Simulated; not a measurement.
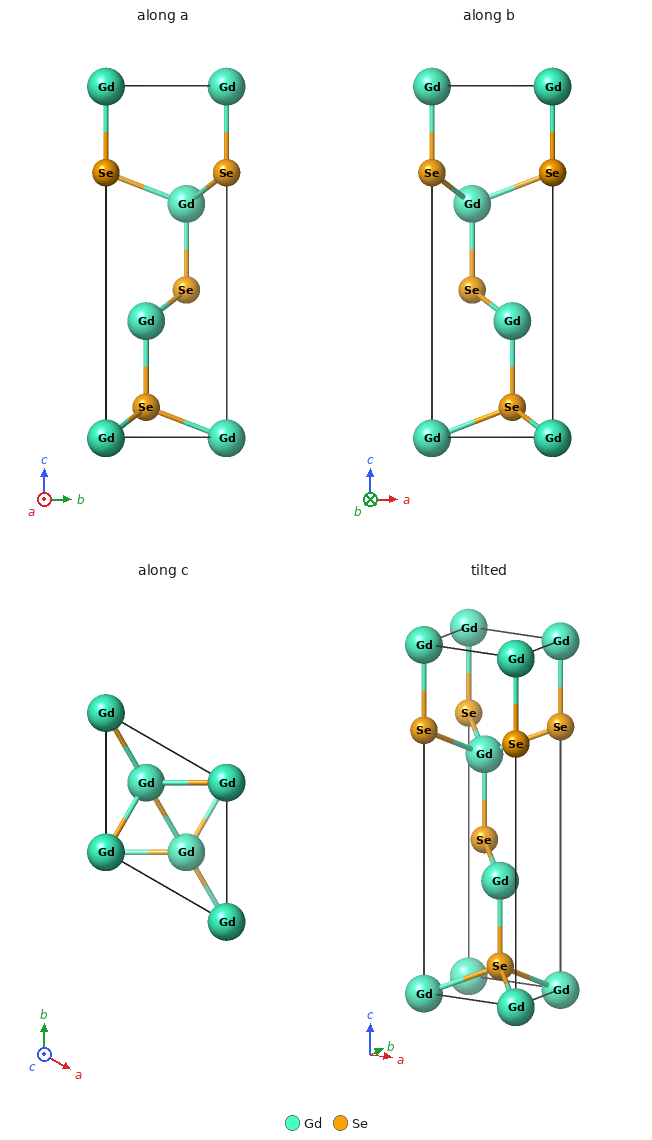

Structure drawing (ball-and-stick), viewed along the a axis, along the b axis, along the c axis and slightly off an axis. The conventional unit cell is outlined; an atom on or near a face, edge or corner is repeated at each equivalent position.

Lattice parameters: a = 4.5705 Å, b = 4.5705 Å, c = 11.5441 Å, α = 90.000°, β = 90.000°, γ = 120.000°.

**Give the structure in the form of a CIF in P1 with every atom of the cell, with free fractional coordinates to two decimals.**

```cif
data_structure
_symmetry_space_group_name_H-M 'P 1'
_symmetry_Int_Tables_number 1
_cell_length_a 4.5705
_cell_length_b 4.5705
_cell_length_c 11.5441
_cell_angle_alpha 90.000
_cell_angle_beta 90.000
_cell_angle_gamma 120.000
_cell_volume 208.84
loop_
_atom_site_label
_atom_site_type_symbol
_atom_site_fract_x
_atom_site_fract_y
_atom_site_fract_z
_atom_site_occupancy
Gd1 Gd 0.6667 0.3333 0.33 1
Se1 Se 0.6667 0.3333 0.09 1
Gd2 Gd 0.3333 0.6667 0.66 1
Se2 Se 0.3333 0.6667 0.42 1
Gd3 Gd 0.00 0.00 0.00 1
Se3 Se 0.00 0.00 0.75 1
```

The structure was taken from a structure type filled with these elements by a generator (whether the compound takes this form wasn't checked). Earlier steps of the study, as a rule a relaxation of our own, may have changed the cell and positions, so they can lie some per cent off the listed ones. It was set up as input for a calculation with the program.

The run behind this (4 atoms in its input, 2 SCF iterations) was stopped at its time limit after 8.4 min of wall time on 2 threads of Arm Neoverse V1, with a peak memory of 2.2 GiB. Command: `dft run input.yaml --threads 2 --pin off --max-ram 2662MiB --backend cpu --events-out ev --progress --plain --runs-dir out`. The host was shared, and the program was a development build.
